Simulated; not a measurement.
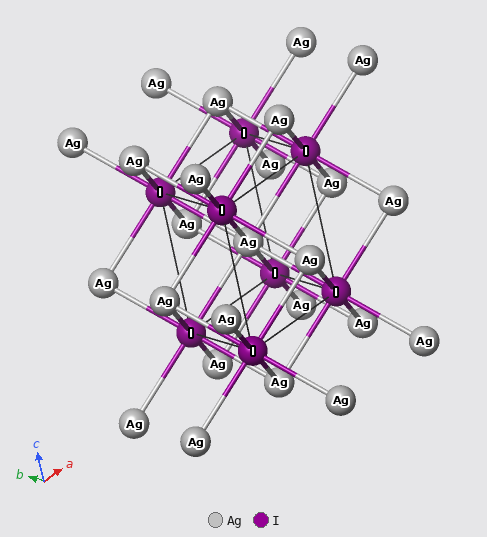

A ball-and-stick rendering, viewed slightly off an axis. The parallelepiped is the simulation cell. Outside the box, the atoms bonded to those within are drawn.

Method used: DFT, PAW plane waves, PBEsol. It ran with an energy cutoff of 420 eV, k-grid 7×7×7, Fermi-Dirac smearing of 0.063 eV, no spin polarisation. The pressure of the cell is 20 GPa.

Give the Bader charge of each element.

Ag +0.18 e; I -0.18 e. Little charge moves, as in a metallic or covalent solid.

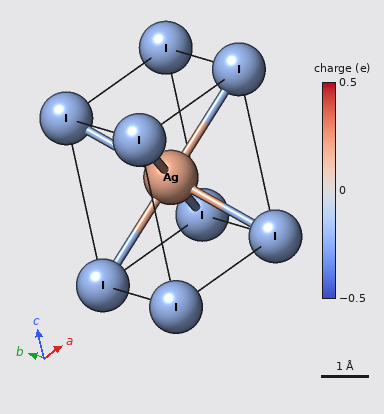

The atoms coloured by those charges.

The structure was taken from a generated cell, made by putting these elements into a known structure type (the compound may or may not exist in this form). The geometry was optimised with DFT, PAW plane waves, PBEsol.

At this level of theory the cell isn't at rest (compressed, at 20 GPa), so its distances can differ from those at equilibrium, the more so the softer the solid.

Cost: the run behind this (2 atoms in its input) took 10 s (wall time) on 2 threads of Intel Xeon 6975P-C (Granite Rapids). Command: `dft run input.yaml --threads 2 --pin off --max-ram 3584MiB --backend cpu --events-out ev --progress --plain --runs-dir out`. The host was shared, so the time is rough. The program was a development build.
